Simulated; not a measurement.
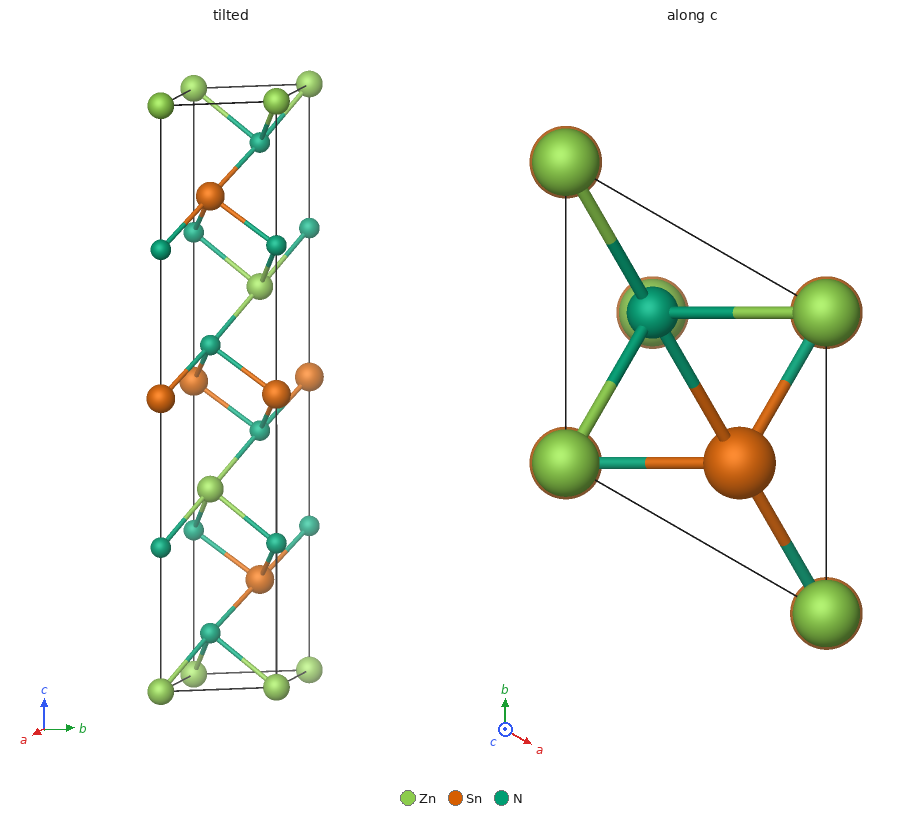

Ball-and-stick representation of a periodic structure, projected slightly off an axis and along the c axis. One conventional unit cell is framed, with atoms on its boundary repeated.

ZnSnN2, α-NaFeO₂ type, space group R-3m (No. 166), a = 3.167 Å, b = 3.167 Å, c = 15.758 Å, α = 90.00°, β = 90.00°, γ = 120.00°. It goes back to a structure type filled with these elements by a generator (whether the compound takes this form wasn't checked). The cell was then strained or its atoms displaced on purpose. It was run through an electronic-structure code as a DFT input.

This one geometry was computed with an electronic-structure code (DFT, plane waves, PAW) at three levels of theory: HSE06, PBE and r2SCAN. It was relaxed with r2SCAN and then strained.

Question: Which level gives the highest pressure at this volume, and what does that say about its equilibrium volume?

Answer: Highest: PBE (3.2 GPa), which points to the largest equilibrium volume. Lowest, with the smallest volume: HSE06 (-4.9 GPa). Levels within 0.5 GPa of each other can't be told apart.

Question: How does the band gap change with the level of theory?

Answer: PBE: a gap of 0.64 eV, indirect; r2SCAN: a gap of 1.08 eV, indirect; HSE06: a gap of 1.77 eV, indirect.

Question: Collect the results in a table.

Answer:
| level | cutoff (eV) | k-mesh of the run's cell | gap (eV) | pressure (GPa) |
| --- | --- | --- | --- | --- |
| HSE06 | 420 | 6×6×6 | 1.77 | -4.9 |
| PBE | 420 | 10×10×10 | 0.64 | 3.2 |
| r2SCAN | 500 | 10×10×10 | 1.08 | -3.2 |

Gaps are taken on the k-mesh, the band path or extra points of each run.

Wall times with 4 atoms in the input: PBE single point, 2.3 s; r2SCAN single point, 5.3 s; HSE06 single point, 88 s. They ran on 4 threads (processor not recorded). The times give a sense of scale, and aren't a controlled comparison. The program was a development build.
